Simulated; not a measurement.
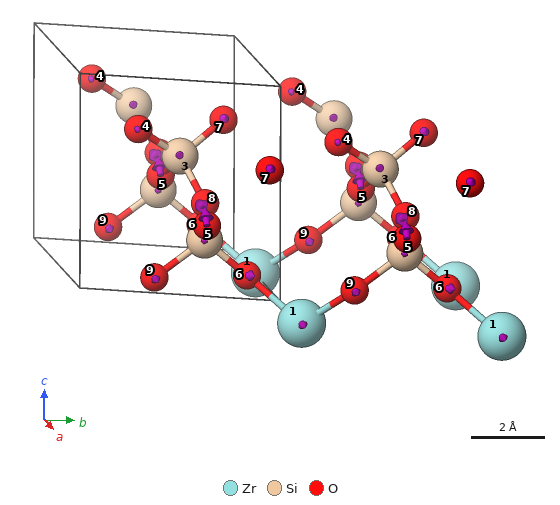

This is a relaxation of a crystal of ZrSi2O6 (a generated structure, set up in P1) (coarse preliminary run). The starting structure is drawn; purple arrows show the displacements (the part carried along by the change of the cell is left out), at their true length.

Style: ball-and-stick. Shown: the cell of the calculation, reduced to other axes, repeated 2 × 2 × 1 with one cell outlined, slightly off an axis. Lengths and directions refer to the drawn axes.

Method: DFT PBE, scalar-relativistic, plane waves, PAW. (plane-wave cutoff 420 eV; k-point mesh 4 × 4 × 2; occupations gaussian; smearing width 0.1 eV; no spin polarisation; cell and atoms relaxed; force threshold 0.025 eV/Å; at most 60 steps)

Which element moves most?

Answer. Oxygen: up to 0.56 Å, against 0.23 Å for zirconium.

Describe the change and its energy.

Answer. After 11 accepted moves (14 points after the start) the energy has fallen by 272 meV per atom. The largest force component goes from 11 to 0.011 eV/Å. Pressure: −0.69 GPa at the start and −0.02 GPa at the end. The line search rejected the trial step at point 8 of the run, counted from 0. The SCF was repeated twice at an unchanged geometry on a basis and grid sized afresh for the cell, which shifted the energy by 2.6 meV per atom at most. The largest move relative to the cell is that of an O atom, 0.56 Å along [−1 0 1]. Largest moves by element: O 0.56 Å, Zr 0.23 Å, Si 0.18 Å. The volume changes by −9.8 %, with a 5.277 → 5.010 Å (−5.1 %), b 5.675 → 5.581 Å (−1.7 %), c 6.157 → 5.903 Å (−4.1 %), α 89.7° → 88.4°, β 89.5° → 90.0°, γ 62.4° → 63.3°. Some distances before and after: O–Si 1.430 → 1.640 Å, O–Zr 2.132 → 1.957 Å, O–Zr 2.068 → 1.957 Å, O–Si 1.722 → 1.632 Å. Bond angles that change, for instance: Si–O–Si 162.7° → 141.9°, O–Si–O 121.2° → 108.4°, O–Si–O 99.6° → 110.2°. The space group (tolerance 0.01 Å) goes from P1 (No. 1) to C2 (No. 5). The run took 4.3 min on 1 thread of AMD EPYC (Zen 3) (shared host), peak memory 0.45 GiB.
